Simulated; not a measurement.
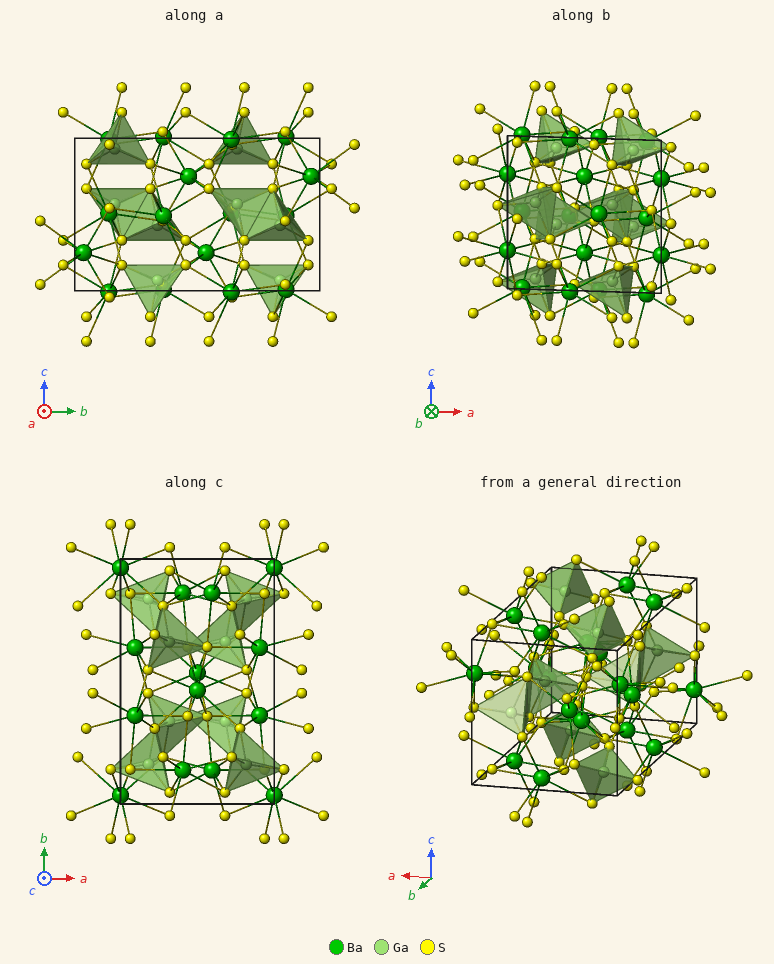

View along the a axis, along the b axis, along the c axis and from a general direction, drawn as a polyhedral model. The edges of the conventional unit cell are marked. Some atoms of the next cells are drawn as well.

Edges and angles: a = 9.089 Å, b = 14.477 Å, c = 9.028 Å, α = 90.00°, β = 91.81°, γ = 90.00°.

The composition is Ba3Ga2S6.

> To which lattice type does it belong?

Base-centred monoclinic.

> What surrounds each Ga atom?

Each Ga has four S in a distorted tetrahedral arrangement at about 2.3 to 2.4 Å.

> In how many dimensions do the bonds extend?

With all bonds counted the structure is a three-dimensional framework. Leaving out the bonds to Ba, what remains is separate Ga2S6 groups.

> Identify the polyhedra and their connectivity.

The polyhedra are GaS4 tetrahedra; they share edges.

The structure was taken from a measured structure from the Crystallography Open Database. Earlier steps of the study may have refined or changed the cell and positions. It was set up as input for a calculation with the program.

The run behind this (22 atoms in its input) lasted 3 s of wall time on one thread of Arm Neoverse V2. The command was `dft run input.yaml --threads 1 --pin off --max-ram 3072MiB --backend cpu --events-out ev --progress --plain --runs-dir out`. The host was shared, so the time is rough. The program was a development build.
